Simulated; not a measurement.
CdTe

```xyz
6
Lattice="4.2414 0.0000 0.0000 -2.1207 3.6731 0.0000 0.0000 0.0000 10.0526" Properties=species:S:1:pos:R:3 pbc="T T T"
Cd    2.6837    0.0000    3.3508
Cd   -1.3419    2.3242    6.7018
Cd    0.7788    1.3490    0.0000
Te    2.4897    0.0000    8.3771
Te   -1.2448    2.1561    1.6755
Te    0.8758    1.5170    5.0263
```

Space group P3₁21; a generated structure, not necessarily the stable one; computed pressure about 3 GPa in this cell.

Method: DFT LDA, scalar-relativistic, plane waves, PAW.

### What will maps of the valence pseudo-density and electron localisation function show?

Cd–Te (2.89 Å): the density is about 0.29 e/Å³ at the midpoint; the ELF is about 0.40 at the midpoint and 0.15 at its lowest between the atoms.

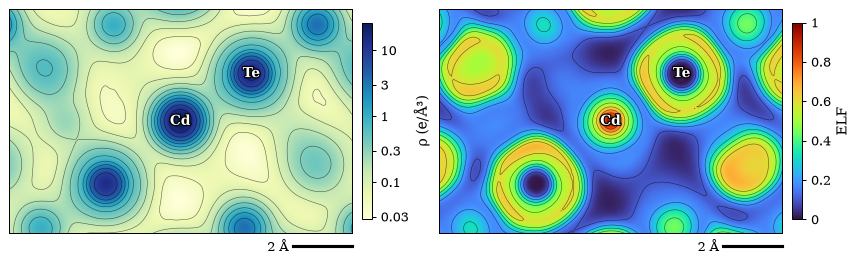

Computed valence pseudo-density and electron localisation function on the (111) plane of the conventional cell, in this order. Atoms just off the plane (Cd, 0.7 Å away and Te, 0.3 Å away) can leave unmarked features too.

The density is the valence pseudo-density of a PAW calculation; it isn't the true density close to the nuclei.

Run time: the LDA cell relaxation behind this (6 atoms in its input) took 33 s of wall time on 3 threads of Intel Xeon 6975P-C (Granite Rapids), with a peak memory of 0.62 GiB. Launch command: `dft run input.yaml --threads 3 --pin off --max-ram 9216MiB --backend cpu --events-out ev --progress --plain --runs-dir out`. The host was shared, and the program was a development build.
